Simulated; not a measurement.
**Si₂C₃: a changed input and its effect**

System: Si₂C₃ (I4/mmm, 5 atoms in the cell).
Method of the first run: DFT PBE, scalar-relativistic, plane waves, PAW, no spin polarisation.

The structure was made by a generator, so it may or may not be a known phase. Text and figures count atoms from 1; the logs count them from 0 in places.

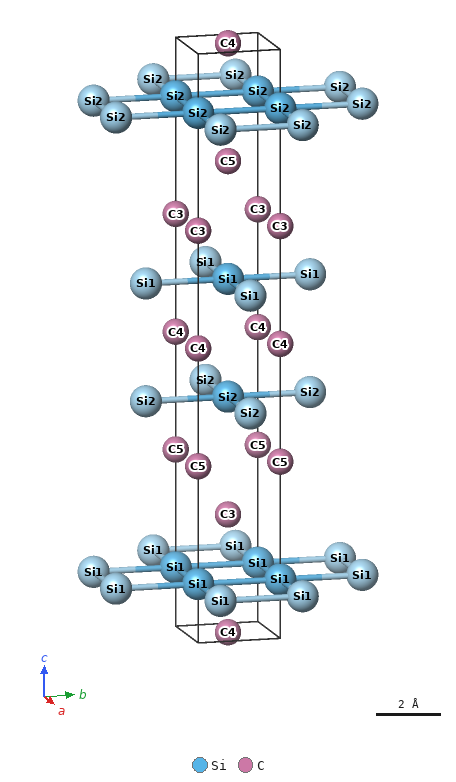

Figure 1. The input geometry (ball-and-stick view of the cell 2 times as large as that of the calculation, set on its symmetry axes, seen slightly off an axis; neighbours outside the cell are drawn fainter; atoms are numbered from 1 in the order of the input). An atom can appear more than once, as a periodic image.

### Input file, the first run
```yaml
crystal:
  lattice:
    - [-1.34509688, 1.34509688, 9.51127127]
    - [1.34509688, -1.34509688, 9.51127127]
    - [1.34509688, 1.34509688, -9.51127127]
  atoms:
    - { symbol: Si, position: [0.1, 0.1, 0.0] }
    - { symbol: Si, position: [0.9, 0.9, 0.0] }
    - { symbol: C, position: [0.7, 0.7, 0.0] }
    - { symbol: C, position: [0.5, 0.5, 0.0] }
    - { symbol: C, position: [0.3, 0.3, 0.0] }
basis:
  ecutwfc: 420
kpoints:
  mp_grid: { grid: [8, 8, 8] }
hamiltonian:
  xc: pbe
scf:
  occupations: { method: gaussian, width: 0.1 }
  lower_state_search: "off"
output:
  forces: true
  stress: true
  eigenvalues: true
```

Launched with:
```bash
dft run input.yaml --threads 1 --pin off --max-ram 2560MiB --backend cpu --events-out ev --progress --plain --runs-dir out
```

Hardware: 1 thread of Intel Xeon @ 2.50GHz (Skylake/Cascade Lake), 189 GiB of memory available, shared host.

### Output, shortened to warnings, some set-up lines, iterations and results (the first run)
```
Basis set: ecut = 420 eV, 1363 PW (Γ), FFT grids on a1+a3, a2+a3, a3, exchange–correlation on 36×36×144 points (8 copies of the dense FFT grid, shifted against one another)
Symmetry: 16 space group operations
k-points: 59 of 512
Initial density: superposition of atomic densities (neutral atoms: chi_scale 0, normalization atom), corrected by the library's trained network
[...]
SCF iter   1: F=—  HF=-2008.631777 eV  |F-HF|=—  |Δ(HF+E_count)|=         —  Δρ=2.41e-3  dr2=3.59e-3  ethr=1.77e-3  ⟨swp⟩=6.5  Hψ=11332  notcnv=0  defer=7
SCF iter   2: F=—  HF=-2008.631567 eV  |F-HF|=—  |Δ(HF+E_count)|=   2.10e-4  Δρ=1.47e-3  dr2=1.76e-3  ethr=1.79e-5  ⟨swp⟩=1.6  Hψ=1751  notcnv=0  defer=13
SCF iter   3: F=—  HF=-2008.631698 eV  |F-HF|=—  |Δ(HF+E_count)|=   1.31e-4  Δρ=5.22e-4  dr2=9.11e-4  ethr=8.80e-6  ⟨swp⟩=2.4  Hψ=1425  notcnv=0  defer=13
SCF iter   4: F=—  HF=-2008.631598 eV  |F-HF|=—  |Δ(HF+E_count)|=   9.98e-5  Δρ=1.38e-4  dr2=1.41e-5  ethr=4.56e-6  ⟨swp⟩=1.0  Hψ=977  notcnv=0  defer=13
SCF iter   5: F=—  HF=-2008.631583 eV  |F-HF|=—  |Δ(HF+E_count)|=   1.45e-5  Δρ=5.39e-5  dr2=8.79e-6  ethr=7.07e-8  ⟨swp⟩=2.2  Hψ=1398  notcnv=0  defer=13
SCF iter   6: F=—  HF=-2008.631583 eV  |F-HF|=—  |Δ(HF+E_count)|=   3.03e-7  Δρ=1.53e-5  dr2=2.77e-7  ethr=4.39e-8  ⟨swp⟩=1.3  Hψ=1048  notcnv=0  defer=13
SCF iter   7: F=-2008.631583 eV  HF=-2008.631583 eV  |F-HF|=1.91e-8  |Δ(HF+E_count)|=   7.19e-8  Δρ=4.83e-6  dr2=2.97e-8  ethr=5.00e-10  ⟨swp⟩=7.6  Hψ=4954  notcnv=0
SCF 1 converged in 7 iterations: F = -2008.631583 eV  dr2 = 2.97e-8
SCF converged after 7 iterations
Free energy (F): -2008.631583 eV
Harris-Foulkes:  -2008.631583 eV  (|F-HF|=1.91e-8)
Internal energy: -2008.616580 eV  (E = F + TS)
E sigma→0 (E₀):  -2008.624082 eV
Entropy (-TS):   -0.015003 eV (-3.001 meV/atom)
Fermi energy:    6.381898 eV
--- Per-component energies (eV) ---
  E_band       = 19.355193
  E_kinetic    = 289.948453
  E_local      = -231.693635  (includes V_loc(G=0)·N_el)
  E_nonlocal   = 135.323417
  E_hartree    = 46.561987
  E_xc         = -240.197701
  E_vxc        = -252.807496  (∫ρ·V_xc dr)
  E_paw        = -1314.431206  (= ΣΔE_a)
  E_vpaw       = -14.540203  (= ΣTr[D̂ρ^β])
  E_aug_tail   = 0.000016  (compensation charges beyond the density's cutoff)
  E_ewald      = -694.127910
  E_smearing   = -0.015003  (= −TS)
  E_closure    = -0.000000  (closes the sum)
  Σ components = -2008.631583   (vs F -2008.631583, Δ=0.00e0)
--- Forces (eV/Å), atoms counted from 1 ---
  atom   1  Si    -0.00000000     0.00000000     0.17064536
  atom   2  Si     0.00000000     0.00000000    -0.17064536
  atom   3  C      0.00000000    -0.00000000    -0.35119421
  atom   4  C      0.00000000     0.00000000     0.00000000
  atom   5  C     -0.00000000    -0.00000000     0.35119421
  max |Σ_I F_I| component: 4.16e-17 eV/Å
--- Stress (GPa, compression-positive) ---
      -19.110858      -0.000000      -0.000000
       -0.000000     -19.110858      -0.000000
       -0.000000      -0.000000     -27.007460
  P = ⅓ Tr σ = -21.7431 GPa (-217.431 kbar)
```

The input of the second run differs as follows (lines with − go, lines with + come):
```diff
-    - { symbol: C, position: [0.7, 0.7, 0.0] }
-    - { symbol: C, position: [0.5, 0.5, 0.0] }
-    - { symbol: C, position: [0.3, 0.3, 0.0] }
+    - { symbol: C, position: [0.7, 0.7, 0.0], spin: 1.0 }
+    - { symbol: C, position: [0.5, 0.5, 0.0], spin: 1.0 }
+    - { symbol: C, position: [0.3, 0.3, 0.0], spin: 1.0 }
+  populations: true
+magnetization:
+  spin_polarized: true
```

Predict how the results change.

The energy is the same within 0.01 meV per atom. With spin allowed, the absolute moment of the cell comes to 0.00 μB. The SCF takes 23 iterations against 7. On the same kind of shared host the second run took about 4.2 times as long. The two runs start from different initial densities, which also moves the count.

### Output, shortened to warnings, some set-up lines, iterations and results (the second run)
```
WARN: the starting moments were not kept: the SCF closed with an absolute magnetisation of 9.4e-6 μB, where they sum to 3 μB in size (3 sites). That is at most 0.1 of that sum. Measured as dr2_m measures the in/out step, that magnetisation stands 1.4e-11 eV from none, at or under the dr2_threshold of 1.0e-7 eV: it is no larger than a step whose dr2_m would equal this threshold. The system may …
Basis set: ecut = 420 eV, 1363 PW (Γ), FFT grids on a1+a3, a2+a3, a3, exchange–correlation on 36×36×144 points (8 copies of the dense FFT grid, shifted against one another)
Symmetry: 16 space group operations
k-points: 59 of 512
Initial density: superposition of atomic densities (chi_scale 0.1, normalization cell, long waves kept (reshape's long-wave potential 0.46 eV rms))
[...]
SCF iter   1: F=—  HF=-2008.733077 eV  |F-HF|=—  |Δ(HF+E_count)|=         —  Δρ=4.04e-2 (↑4.04e-2 ↓2.74e-2)  dr2=1.20e1  dr2_m=3.35e-1  M=1.160 μB ∫|m|=1.257 μB  β_m=0.30  …
SCF iter   2: F=—  HF=-2008.385468 eV  |F-HF|=—  |Δ(HF+E_count)|=   3.48e-1  Δρ=2.43e-2 (↑2.43e-2 ↓1.73e-2)  dr2=1.00e0  dr2_m=2.23e-1  M=0.935 μB ∫|m|=1.054 μB  β_m=0.30  …
SCF iter   3: F=—  HF=-2008.422436 eV  |F-HF|=—  |Δ(HF+E_count)|=   3.70e-2  Δρ=1.62e-2 (↑1.60e-2 ↓1.62e-2)  dr2=1.30e-1  dr2_m=1.43e-1  M=0.788 μB ∫|m|=0.925 μB  β_m=0.30  …
SCF iter   4: F=—  HF=-2008.487339 eV  |F-HF|=—  |Δ(HF+E_count)|=   6.49e-2  Δρ=1.52e-2 (↑1.52e-2 ↓1.13e-2)  dr2=1.69e-1  dr2_m=1.05e-1  M=0.650 μB ∫|m|=0.766 μB  β_m=0.30  …
SCF iter   5: F=—  HF=-2008.525593 eV  |F-HF|=—  |Δ(HF+E_count)|=   3.83e-2  Δρ=1.05e-2 (↑1.05e-2 ↓1.02e-2)  dr2=2.07e-3  dr2_m=6.73e-2  M=0.569 μB ∫|m|=0.674 μB  β_m=0.30  …
[... 14 lines ...]
SCF iter  20: F=-2008.631583 eV  HF=-2008.631583 eV  |F-HF|=8.78e-10  |Δ(HF+E_count)|=   6.34e-9  Δρ=1.24e-6 (↑1.24e-6 ↓8.70e-7)  dr2=1.71e-9  dr2_m=5.81e-10  M=-0.000 μB …
SCF iter  21: F=-2008.631583 eV  HF=-2008.631583 eV  |F-HF|=1.51e-9  |Δ(HF+E_count)|=   1.03e-9  Δρ=5.45e-7 (↑5.45e-7 ↓2.87e-7)  dr2=1.63e-9  dr2_m=9.03e-11  M=-0.000 μB …
SCF iter  22: F=-2008.631583 eV  HF=-2008.631583 eV  |F-HF|=3.19e-10  |Δ(HF+E_count)|=  5.25e-11  Δρ=3.03e-7 (↑1.74e-7 ↓3.03e-7)  dr2=3.59e-10  dr2_m=3.03e-11  M=0.000 μB …
SCF iter  23: F=-2008.631583 eV  HF=-2008.631583 eV  |F-HF|=1.76e-10  |Δ(HF+E_count)|=  5.73e-11  Δρ=2.21e-7 (↑1.72e-7 ↓2.21e-7)  dr2=2.04e-10  dr2_m=8.05e-12  M=0.000 μB …
SCF 1 converged in 23 iterations: F = -2008.631583 eV  dr2 = 2.04e-10
SCF converged after 23 iterations
Magnetization: 0.0000 μB (10.0000 up, 10.0000 down)
Absolute magnetization: 0.0000 μB (∫|ρ↑−ρ↓|, with the PAW one-centre terms)
Spin contamination: 0.0000 ħ² per cell (⟨S²⟩ above its minimum at these occupations)
Per-site moments (μB) at R_I (Å): [(8.233835309891263e-8, 1.109704926), (8.233835310143645e-8, 1.109704926), (2.575991640855407e-6, 1.109704926), (-2.5093483883520714e-6, 1.109704926), (2.5759916408725606e-6, 1.109704926)]
Free energy (F): -2008.631583 eV
Harris-Foulkes:  -2008.631583 eV  (|F-HF|=1.76e-10)
Internal energy: -2008.616580 eV  (E = F + TS)
E sigma→0 (E₀):  -2008.624082 eV
Entropy (-TS):   -0.015003 eV (-3.001 meV/atom)
Fermi energy:    6.381888 eV
--- Per-component energies (eV) ---
  E_band       = 19.355170
  E_kinetic    = 289.948818
  E_local      = -231.694498  (includes V_loc(G=0)·N_el)
  E_nonlocal   = 135.323422
  E_hartree    = 46.562546
  E_xc         = -240.197740
  E_vxc        = -252.807550  (∫ρ·V_xc dr)
  E_paw        = -1314.431234  (= ΣΔE_a)
  E_vpaw       = -14.540230  (= ΣTr[D̂ρ^β])
  E_aug_tail   = 0.000016  (compensation charges beyond the density's cutoff)
  E_ewald      = -694.127910
  E_smearing   = -0.015003  (= −TS)
  E_closure    = 0.000000  (closes the sum)
  Σ components = -2008.631583   (vs F -2008.631583, Δ=0.00e0)
--- Forces (eV/Å), atoms counted from 1 ---
  atom   1  Si    -0.00000000     0.00000000     0.17067342
  atom   2  Si     0.00000000     0.00000000    -0.17067342
  atom   3  C      0.00000000     0.00000000    -0.35126016
  atom   4  C      0.00000000    -0.00000000     0.00000000
  atom   5  C     -0.00000000     0.00000000     0.35126016
  max |Σ_I F_I| component: 1.11e-16 eV/Å
--- Stress (GPa, compression-positive) ---
      -19.110560       0.000000      -0.000000
        0.000000     -19.110560      -0.000000
       -0.000000      -0.000000     -27.007751
  P = ⅓ Tr σ = -21.7430 GPa (-217.430 kbar)
--- Löwdin populations: 5 sites ---
  site symbol       q [e]    m [muB]
     0     Si      3.5115     0.0000
     1     Si      3.5115     0.0000
     2      C      4.1858     0.0000
     3      C      4.4038    -0.0000
     4      C      4.1858     0.0000
  spilling = 0.010086 (of n_electrons = 20.000000)
```

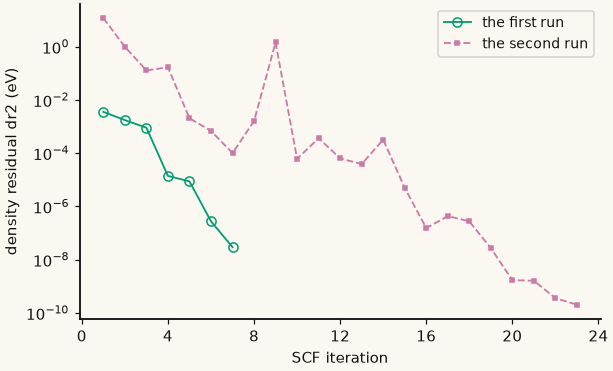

Figure 2. Convergence of the two runs: density residual dr2 against the SCF iteration. The first run takes 7 iterations in all, and the second run takes 23.

### The two runs side by side

| quantity | the first run | the second run |
| --- | --- | --- |
| outcome | converged | converged |
| free energy per atom (eV) | −401.7263 | −401.7263 |
| energy per atom, smearing taken to zero (eV) | −401.7248 | −401.7248 |
| gap on the mesh (eV) | 0.00 | 0.00 |
| pressure (GPa) | −21.74 | −21.74 |
| largest force (eV/Å) | 0.351 | 0.351 |
| SCF iterations | 7 | 23 |
| irreducible k-points | 59 | 59 |
| plane waves at Γ | 1363 | 1363 |
| net moment of the cell (μB) | – | 0.00 |
| absolute moment of the cell (μB) | – | 0.00 |
| wall time (shared host) | 9 s | 38 s |

For both runs: The cell is under a tension of 22 GPa at this level, so it is not at its volume of zero pressure. For the second run: Warnings: starting moments were lost or changed.
